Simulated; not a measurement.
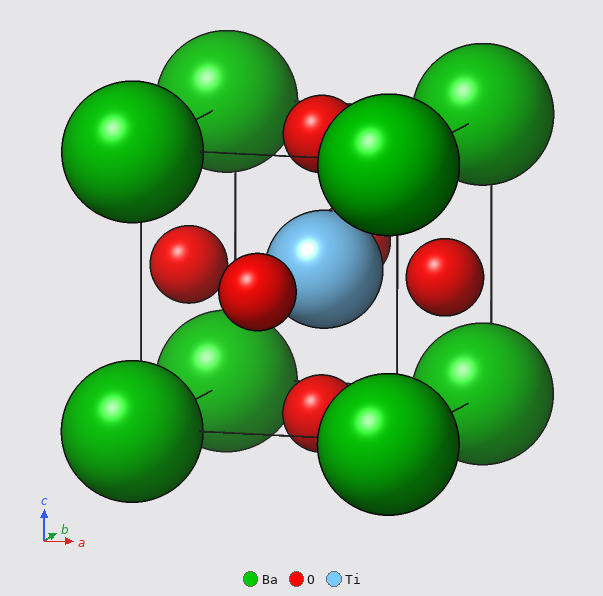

Drawn in the spheres-only manner and seen slightly off an axis. Lines trace the edges of the simulation cell.

```xyz
5
Lattice="3.8052 -0.0505 0.0363 -0.0505 3.9872 0.0085 0.0363 0.0085 3.9536" Properties=species:S:1:pos:R:3 pbc="T T T"
Ba    3.6648    3.9270    3.9500
O     1.9594    2.0627    3.9065
O     3.7470    2.1055    1.9711
O     1.7373    0.0007    2.0222
Ti    2.0360    1.8912    2.0287
```

Run with DFT, PAW plane waves, r2SCAN and these settings: plane-wave cutoff 500 eV, a 5×5×5 sampling of the Brillouin zone, tetrahedron occupations, no spin polarisation.

Question: What net charge does each kind of atom have (Bader)?

Answer: Ba +1.55 e; Ti +2.27 e; O -1.30 to -1.22 e.

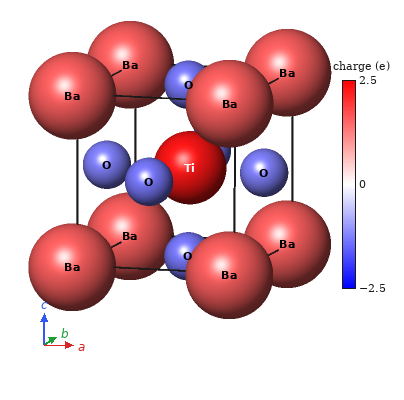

The atoms coloured by those charges.

The model is a known structure type with the cell strained and the atoms shaken on purpose; its atoms and cell weren't optimised. It went into a calculation with the program.

Run time: the run behind this (5 atoms in its input) took 3 min of wall time on 2 threads (processor not recorded). Launch command: `dft run input.yaml --threads 2 --pin off --max-ram 2560MiB --backend cpu --events-out ev --progress --plain --runs-dir out`. The program was a development build.
